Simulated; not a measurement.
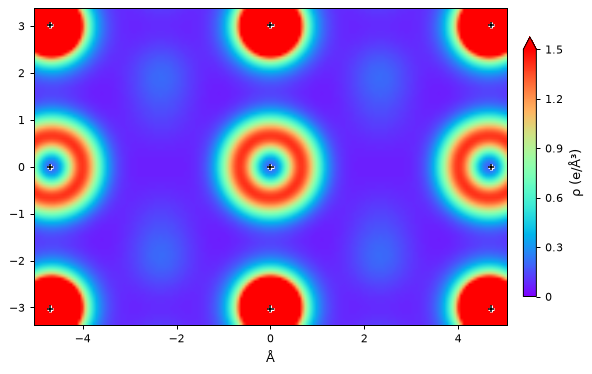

The valence pseudo-density on a plane through atoms (crosses mark nuclei in the plane).

Level of theory: DFT, HSE06, plane waves, PAW.

Candidates:
A. Li3BrO, a = 3.95 Å, b = 3.95 Å, c = 3.95 Å, α = 90.00°, β = 90.00°, γ = 90.00°. Space group Pm-3m; started from the antiperovskite prototype, which need not be the ambient phase.
B. BN, a = 2.49 Å, b = 2.49 Å, c = 4.00 Å, α = 90.00°, β = 90.00°, γ = 120.00°. Space group P6₃/mmc; started from the NiAs prototype, which need not be the ambient phase; computed pressure about −8 GPa in this cell.
C. BaO, a = 4.69 Å, b = 4.69 Å, c = 6.05 Å, α = 90.00°, β = 90.00°, γ = 120.00°. Space group R-3m; started from the CsCl prototype, which need not be the ambient phase; changed on purpose from its base cell (shear 111 strain +5.2%); computed pressure about −4 GPa in this cell.

Q: Which candidate gave the map?

A: Candidate C: BaO on the (100) plane of the conventional cell, which holds Ba and O. Ba–O (3.02 Å): the density is about 0.14 e/Å³ at the midpoint.

Timing: 3 timed runs behind this (HSE06 single point; inputs of 2 to 5 atoms) needed 6.2 to 43 s of wall time each, on 4 threads of Arm Neoverse N1. The hosts were shared, and the program was a development build.
